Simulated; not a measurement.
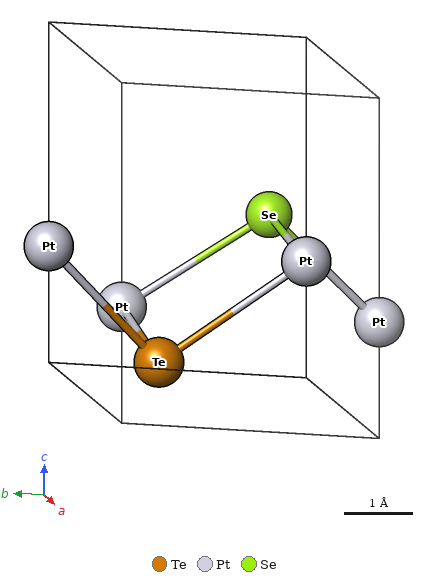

Phonons of a crystal of TePtSe (a generated structure), at the zone centre. A ball-and-stick model of the cell of the calculation, seen from a free direction.

The calculation used DFT PBE, scalar-relativistic, plane waves, PAW.

Input file:
```yaml
crystal:
  lattice:
    - [3.9527988504, 0.0, 0.0]
    - [-1.9763994252, 3.4232242205, 0.0]
    - [0.0, 0.0, 5.2175830855]
  atoms:
    - { symbol: Te, position: [0.3333333333, 0.6666666667, 0.0749508254] }
    - { symbol: Pt, position: [0.0, 0.0, 0.341785851] }
    - { symbol: Se, position: [0.6666666667, 0.3333333333, 0.5832633236] }
basis:
  ecutwfc: 420
kpoints:
  mp_grid: { grid: [12, 12, 10] }
hamiltonian:
  xc: pbe
scf:
  occupations: { method: fermi_dirac, width: 0.15 }
output:
  eigenvalues: true
phonons:
  method: dfpt
  eigenvectors: true
  qmesh: [2, 2, 1]
  temperatures: { t_max: 1000, t_step: 100 }
  qpath:
    path:
      - [[0.0, 0.0, 0.0], [0.5, 0.0, 0.0], [0.33333333, 0.33333333, 0.0], [0.0, 0.0, 0.0], [0.0, 0.0, 0.5], [0.5, 0.0, 0.5], [0.33333333, 0.33333333, 0.5], [0.0, 0.0, 0.5]]
      - [[0.5, 0.0, 0.5], [0.5, 0.0, 0.0]]
      - [[0.33333333, 0.33333333, 0.5], [0.33333333, 0.33333333, 0.0]]
    npoints: 8
```

Command:
```bash
dft run input.yaml --threads 1 --pin off --max-ram 2560MiB --backend cpu --events-out ev --progress --plain --runs-dir out
```

The frequencies depend somewhat on the k-mesh and the smearing.

### Give the spectrum at this point.

The calculation's cell holds 3 atoms, so there are 6 optical modes, in 4 levels. The optical modes span 2E + 2A₁. No level is unstable.

```json
{"level": "1", "symmetry": "E", "frequency (cm⁻¹)": "122", "activity": "infrared- and Raman-active"}
{"level": "2", "symmetry": "A₁", "frequency (cm⁻¹)": "160", "activity": "infrared- and Raman-active"}
{"level": "3", "symmetry": "E", "frequency (cm⁻¹)": "176", "activity": "infrared- and Raman-active"}
{"level": "4", "symmetry": "A₁", "frequency (cm⁻¹)": "182", "activity": "infrared- and Raman-active"}
```

In this calculation the crystal has no gap, so free carriers would screen its infrared response.

The modes drawn as arrows (one member of each degenerate set):

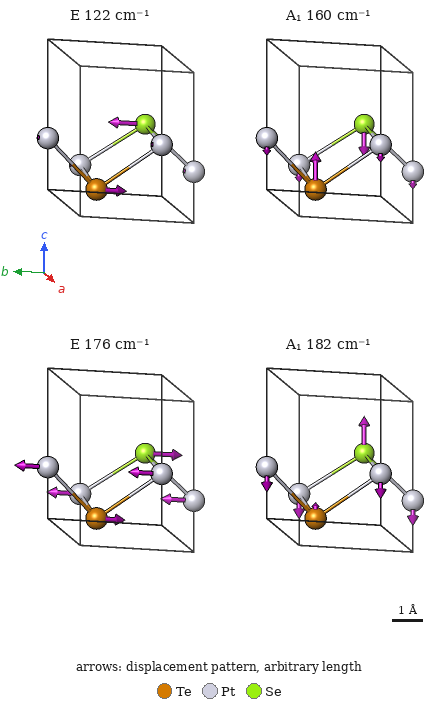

The PBE phonon run behind this took 17 min of wall time on one thread of Intel Xeon 6975P-C (Granite Rapids), with a peak memory of 1.9 GiB. The host was shared, and the program was a development build.
